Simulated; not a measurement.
System: tetragonally strained zincblende GaSb, space group I-4m2 (No. 119), 2 atoms in the primitive cell, relaxed with r2SCAN, then under −3 % epitaxial xy strain; a = 4.206 Å, c = 6.284 Å (tetragonal axes). Run without spin-orbit coupling: r2SCAN, built-in PAW set, 8×8×8 k mesh, 500 eV cutoff, Fermi-Dirac smearing of 0.02 eV. Run with it: r2SCAN, built-in PAW set, 8×8×8 k mesh, 500 eV cutoff, Fermi-Dirac smearing of 0.02 eV. Neither carries moments.

Without spin-orbit coupling the direct gap is 0.54 eV at Γ.

Q: What does spin-orbit coupling change near the gap?

A: Without it a twofold level lies 0.376 eV above a single one. The coupling mixes them into three pairs, the lower two 0.208 and 0.885 eV under the top one. The vertical gap goes from 0.54 to 0.32 eV at Γ. The smallest gap over all k points computed narrows from 0.54 eV (valence top at Γ, conduction bottom at Γ) to 0.32 eV.

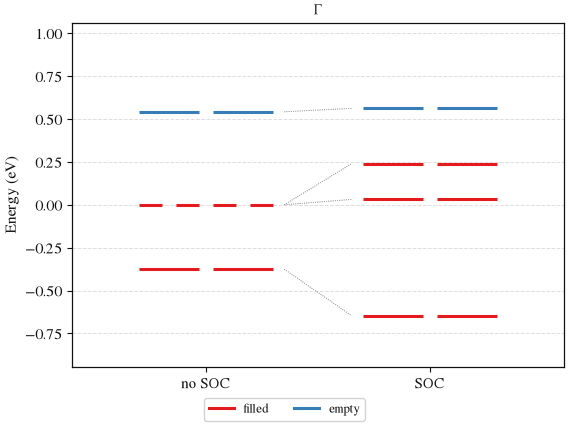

Levels at Γ, each bar one state with spin counted. Zero is the valence top without spin-orbit coupling, and the two sets are aligned on the mean of the six top valence states at Γ.

The PAW data sets were made with another functional. LDA, GGA and most meta-GGA functionals understate gaps.

Cost: of two timed runs behind this (inputs of 2 atoms), the shorter took 5.5 s of wall time and the longer 5.6 s, on 2 threads of AMD EPYC 7R13 (Zen 3), plus one NVIDIA H100 GPU for one of the runs. For example: r2SCAN single point, 5.5 s on 2 threads. The hosts were shared, so the times are rough. The program was a development build.
